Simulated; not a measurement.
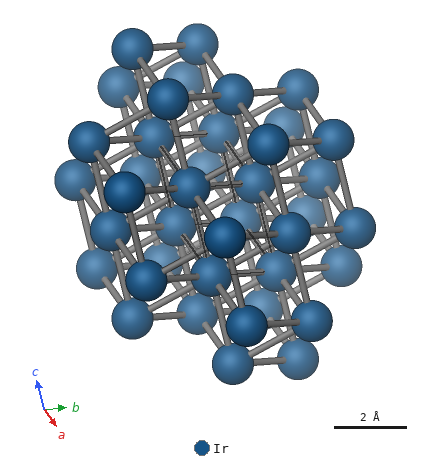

The figure gives a ball-and-stick picture of the atoms, viewed from a general direction. The edges of the simulation cell are marked. Atoms of adjacent cells appear where they bond to atoms in the box.

Input used:
```yaml
crystal:
  lattice:
    - [-1.5360995062, 1.5360995062, 1.5360995062]
    - [1.5360995062, -1.5360995062, 1.5360995062]
    - [1.5360995062, 1.5360995062, -1.5360995062]
  atoms:
    - { symbol: Ir, position: [0.0, 0.0, 0.0] }
basis:
  ecutwfc: 420
  ecutrho_ratio: 4
kpoints:
  mp_grid: { grid: [10, 10, 10] }
  band_path:
    path:
      - [[0.0, 0.0, 0.0], [0.5, -0.5, 0.5], [0.0, 0.0, 0.5], [0.0, 0.0, 0.0], [0.25, 0.25, 0.25], [0.5, -0.5, 0.5]]
      - [[0.25, 0.25, 0.25], [0.0, 0.0, 0.5]]
    npoints: 4
hamiltonian:
  xc: hse06
scf:
  occupations: { method: gaussian, width: 0.05 }
  n_extra_bands: 7
output:
  forces: true
  stress: true
  eigenvalues: true
  populations: true
  dos: { projected: true, de: 0.02 }
  bader: false
```

All computed values are from DFT HSE06, scalar-relativistic, plane waves, PAW. Settings: plane waves up to 420 eV, k-points on a 10×10×10 grid, Gaussian smearing of 0.05 eV, no spin polarisation.

### Is it conducting or gapped at this level?

No gap: in this calculation bands cross the Fermi level.

### What is the pressure at this volume?

The computed pressure is -0.1 GPa, close to zero.

The structure comes from a structure type filled with this element by a generator (whether the element takes this form wasn't checked). Earlier steps of the study may have refined or changed the cell and positions. The program was used for an electronic-structure calculation on it.

The HSE06 single point behind this took 72 s of wall time on 4 threads (processor not recorded). The program was a development build.
